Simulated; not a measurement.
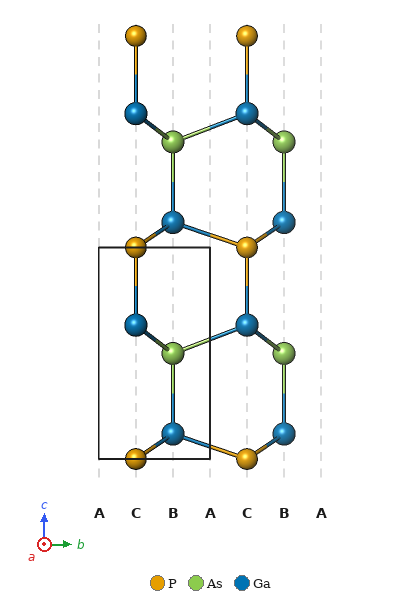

The picture looks along a close-packed row of the hexagonal mesh; c points upwards. The dashed lines mark the three columns A (0, 0), B (1/3, 2/3) and C (2/3, 1/3). The sequence starts with the first layer at or above the cell's origin.

Ga2AsP. Coordinates: the input geometry of an electronic-structure calculation (not necessarily at equilibrium); the starting structure was generated, so it need not be a known form of this composition.

### List the layers of one repeat.

P(C) – Ga(B) – As(B) – Ga(C) (four layers in 6.46 Å).

### How are the As and P layers alone stacked?

As and P layers alone: CB, the hexagonal close-packed type.

### Which positions between or in the As and P layers do the other atoms fill?

Ga: two tetrahedral sites in each hexagonal cell.

The HSE06 single point behind this (4 atoms in its input) needed 33 s (wall time) on 4 threads (processor not recorded). The program was a development build.
